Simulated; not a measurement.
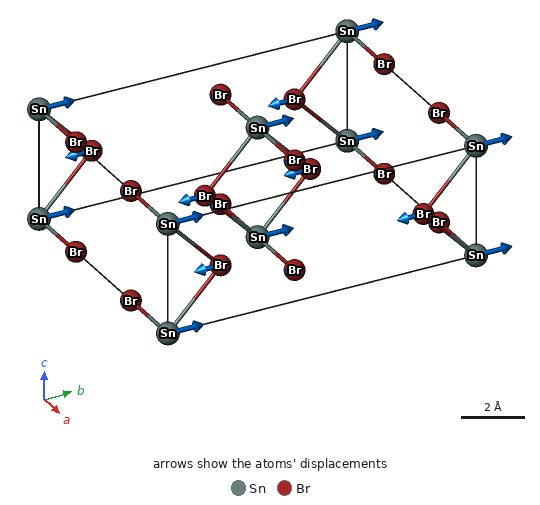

One vibrational mode of crystalline SnBr4 (a generated structure) at the zone centre. The blue arrows are the displacements of the atoms (eigenvector over the root of the mass), of arbitrary overall length and sign. A ball-and-stick model of the conventional cell (2 times the calculation's cell), seen from a free direction. Lengths and directions refer to the drawn axes.

Theory: DFT PBE, scalar-relativistic, plane waves, PAW.

Input
```yaml
crystal:
  lattice:
    - [4.3938183954, -5.6089674639, 0.0]
    - [4.3938183954, 5.6089674639, 0.0]
    - [0.0, 0.0, 3.9967469456]
  atoms:
    - { symbol: Sn, position: [0.0, 0.0, 0.0] }
    - { symbol: Br, position: [0.7127461016, 0.7127461016, 0.0] }
    - { symbol: Br, position: [0.2872538984, 0.2872538984, 0.0] }
    - { symbol: Br, position: [0.1709351832, 0.8290648168, 0.5] }
    - { symbol: Br, position: [0.8290648168, 0.1709351832, 0.5] }
basis:
  ecutwfc: 420
kpoints:
  mp_grid: { grid: [4, 4, 8] }
hamiltonian:
  xc: pbe
scf:
  occupations: { method: fixed }
output:
  eigenvalues: true
phonons:
  method: dfpt
  dielectric: true
  rigid_motions: translations
  eigenvectors: true
  qmesh: [1, 1, 2]
  temperatures: { t_max: 1000, t_step: 100 }
  qpath:
    path:
      - [[0.0, 0.0, 0.0], [-0.5, 0.5, 0.0], [-0.40341166, 0.59658834, 0.0]]
      - [[0.40341166, 0.40341166, 0.0], [0.0, 0.0, 0.0], [0.0, 0.0, 0.5], [0.40341166, 0.40341166, 0.5]]
      - [[-0.40341166, 0.59658834, 0.5], [-0.5, 0.5, 0.5], [-0.5, 0.5, 0.0]]
      - [[0.0, 0.0, 0.0], [0.0, 0.5, 0.0], [0.0, 0.5, 0.5], [0.0, 0.0, 0.5], [-0.5, 0.5, 0.5]]
    npoints: 8
```

Launched with:
```bash
dft run input.yaml --threads 1 --pin off --max-ram 2560MiB --backend cpu --events-out ev --progress --plain --runs-dir out
```

Frequencies are those without the non-analytic (LO–TO) term.

Describe the mode and give its frequency.

Answer. This is the B₂u mode at 24.4 meV, optical level 11 of 12, counted from below, infrared-active by symmetry. The Sn sublattice moves against the Br (4j) and Br (4g) sublattices, along b; the kinetic energy is shared as Sn 62 %, Br 38 %. Its infrared intensity is 1.2 (D/Å)²/amu.

Timing: the PBE phonon run behind this took 13 min (wall time) on one thread of Arm Neoverse V1, with a peak memory of 1.8 GiB. The host was shared, so the time is rough. The program was a development build.
